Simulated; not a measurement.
Input file:

```
crystal:
  lattice:
    - [4.0584087531, 0.0, 0.0]
    - [-2.0292043765, 3.5146850791, 0.0]
    - [0.0, 0.0, 6.6929896224]
  atoms:
    - { symbol: Ge, position: [0.3333333333, 0.6666666667, 0.0003197446] }
    - { symbol: Ge, position: [0.6666666667, 0.3333333333, 0.5003197446] }
    - { symbol: Ge, position: [0.3333333333, 0.6666666667, 0.3746802554] }
    - { symbol: Ge, position: [0.6666666667, 0.3333333333, 0.8746802554] }
kpoints:
  mp_grid: { grid: [6, 6, 4] }
hamiltonian:
  xc: pbesol
scf:
  occupations: { method: fermi_dirac, width: 0.02 }
relax:
  f_tol: 0.005
  cell: {}
output:
  write_density: true
  write_potential: true
  elf: true
  volumetric_format: npy
```

Command:

```sh
dft run input.yaml --threads 4 --pin off --max-ram 7372MiB --backend cpu --events-out ev --progress --plain --runs-dir out
```

Below, planes, directions and counts refer to the conventional cell (a = 4.01 Å, b = 4.01 Å, c = 6.58 Å, α = 90.00°, β = 90.00°, γ = 120.00°).

The fields are those of the relaxed geometry.

Space group P6₃/mmc; started from the lonsdaleite (2H) prototype, which need not be the ambient phase.

All numbers below come from DFT, PBEsol, plane waves, PAW.

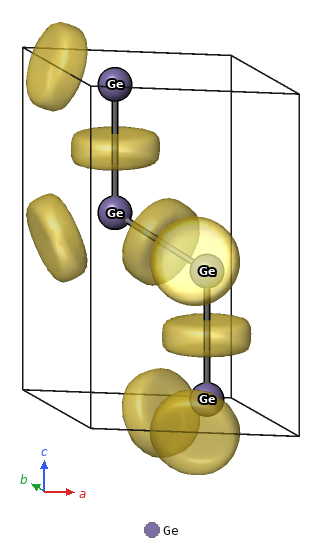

Ge. Isosurface of the electron localisation function at 0.55 (yellow), seen slightly off an axis. Core shells and regions of very low density are left out. Sticks mark near contacts.

> Where are the electrons localised?

At this value the surface marks out eight regions between bonded Ge–Ge atoms (shared pairs), counted in one cell of 4 atoms. Regions shared between cells count once. Profiles from the grid: Ge–Ge (2.45 Å): the ELF peaks at about 0.75 between the atoms (a covalent bond).

The PBEsol relaxation behind this (4 atoms in its input) needed 4.4 s of wall time on 4 threads of Intel Xeon Platinum 8259CL (Skylake/Cascade Lake), with a peak memory of 0.5 GiB. The host was shared, and the program was a development build.
